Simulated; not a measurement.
Consider Ho2C.

Input file:

```
crystal:
  lattice:
    - [5.9822442821, 0.0, 0.0]
    - [0.0, 5.9822442821, 0.0]
    - [0.0, 0.0, 3.562079682]
  atoms:
    - { symbol: Ho, position: [0.7979774826, 0.2020225174, 0.5] }
    - { symbol: Ho, position: [0.7020225174, 0.7020225174, 0.0] }
    - { symbol: Ho, position: [0.2020225174, 0.7979774826, 0.5] }
    - { symbol: Ho, position: [0.2979774826, 0.2979774826, 0.0] }
    - { symbol: C, position: [0.5, 0.5, 0.5] }
    - { symbol: C, position: [0.0, 0.0, 0.0] }
basis:
  ecutwfc: 690
kpoints:
  mp_grid: { grid: [6, 6, 10] }
hamiltonian:
  xc: pbe
  pseudopotentials:
    kind: paw
    paw: { Ho: "pseudopotentials/pbe/nc/lanthanide_3plus/Ho.nc.paw" }
scf:
  occupations: { method: fermi_dirac, width: 0.15 }
output:
  forces: true
  stress: true
  eigenvalues: true
  write_density: true
  write_potential: true
  elf: true
  volumetric_format: npy
relax:
  adjacent_minimum: "off"
  f_tol: 0.001
  max_steps: 60
  cell: { stress_tol: 0.01 }
```

Command:

```sh
dft run input.yaml --threads 1 --pin off --max-ram 2560MiB --backend cpu --events-out ev --progress --plain --runs-dir out
```

Below, planes, directions and counts refer to the conventional cell (a = 5.97 Å, b = 5.97 Å, c = 3.59 Å, α = 90.00°, β = 90.00°, γ = 90.00°).

The fields are those of the run's last geometry, not of the input's.

Space group P4₂/mnm; a structure generated by program, which may or may not match a known phase; computed without spin polarisation; no Hubbard U on the f states and no spin–orbit coupling.

The calculation used DFT PBE, scalar-relativistic, plane waves, PAW; 4f electrons in the core of a trivalent norm-conserving potential.

Q: What can the converged valence pseudo-density and electron localisation function tell about the bonding?

A: Ho–C (2.52 Å): the density is about 0.31 e/Å³ at the midpoint; the ELF peaks at about 0.80 in the valence shell of C, 0.7 Å from its nucleus, and is about 0.15 at the midpoint (no localised pair shows between them).

Q: Does the calculation give a band gap?

A: It has no gap at the Fermi level in this calculation.

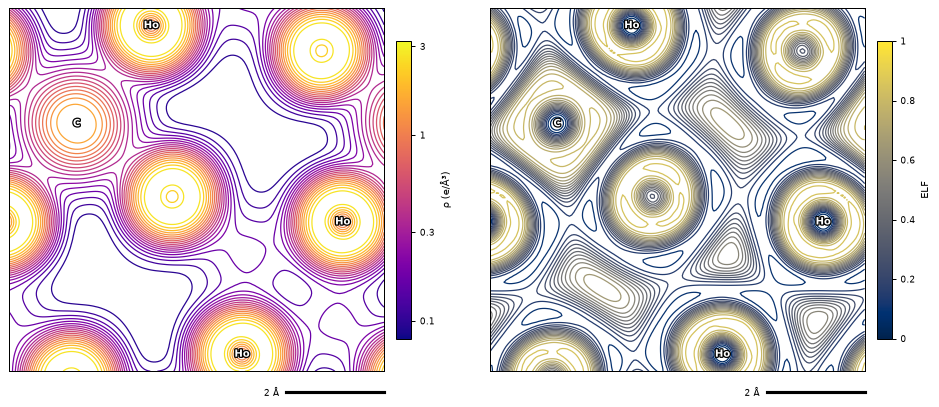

Computed valence pseudo-density and electron localisation function on the (111) plane of the conventional cell, in this order. Atoms just off the plane (Ho, 0.3 Å away) can leave unmarked features too.

The density is the valence pseudo-density of a pseudopotential calculation; it isn't the true density close to the nuclei.

The PBE cell relaxation behind this (6 atoms in its input) needed 3.6 min on one thread of Arm Neoverse V2, with a peak memory of 0.66 GiB. The host was shared with other jobs. The program was a development build.
